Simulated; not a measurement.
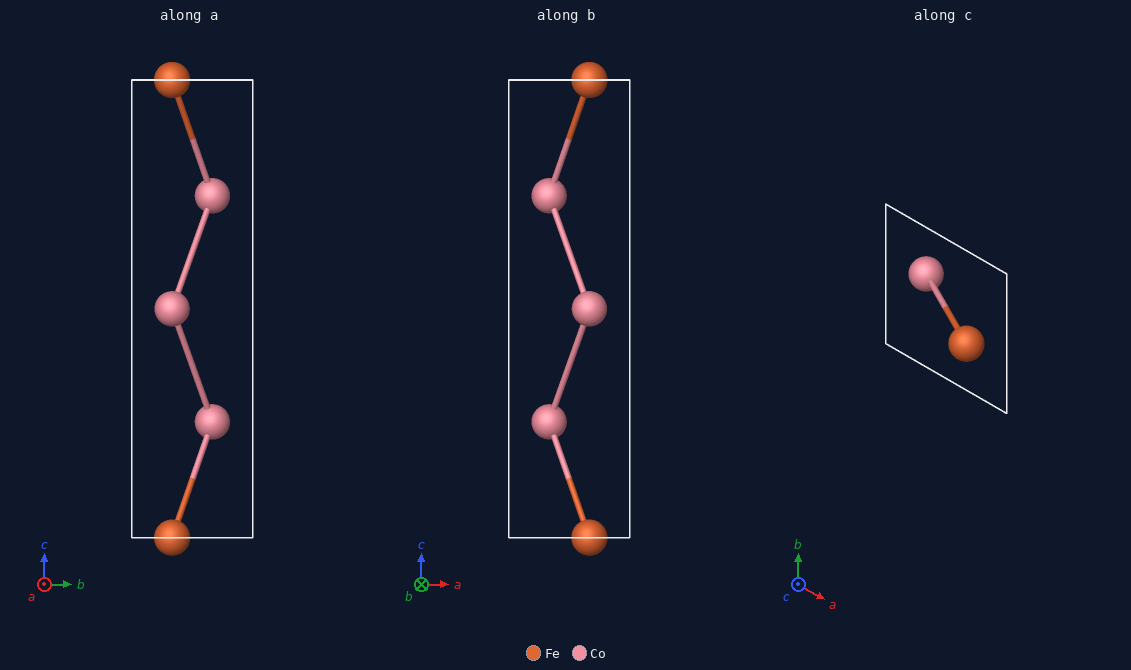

The structure above is drawn in ball-and-stick style and viewed along the a axis, along the b axis and along the c axis. The conventional unit cell is outlined; an atom on or near a face, edge or corner is repeated at each equivalent position.

Lattice parameters: a = 2.422 Å, b = 2.422 Å, c = 7.944 Å, α = 90.00°, β = 90.00°, γ = 120.00°.

Q: From the views, write a table of Wyckoff sites, with free fractional coordinates to two decimals.

A: Space group P-6m2 (No. 187).
| atom | site | x | y | z |
| --- | --- | --- | --- | --- |
| Fe | 1e | 0.6667 | 0.3333 | 0.00 |
| Co | 2h | 0.3333 | 0.6667 | 0.75 |
| Co | 1f | 0.6667 | 0.3333 | 0.50 |

The model was built from a structure type filled with these elements by a generator (whether the compound takes this form wasn't checked). It was relaxed at fixed volume with the program, DFT PBE, scalar-relativistic, plane waves, PAW.

At this level of theory the cell isn't at rest (compressed, at 20 GPa), so its distances can differ from those at equilibrium, the more so the softer the solid.

Time and hardware: the PBE fixed-volume relaxation behind this (4 atoms in its input) took 1.8 min on 4 threads of Intel Xeon 6975P-C (Granite Rapids), with a peak memory of 1.3 GiB. The host was shared with other jobs. The program was a development build.
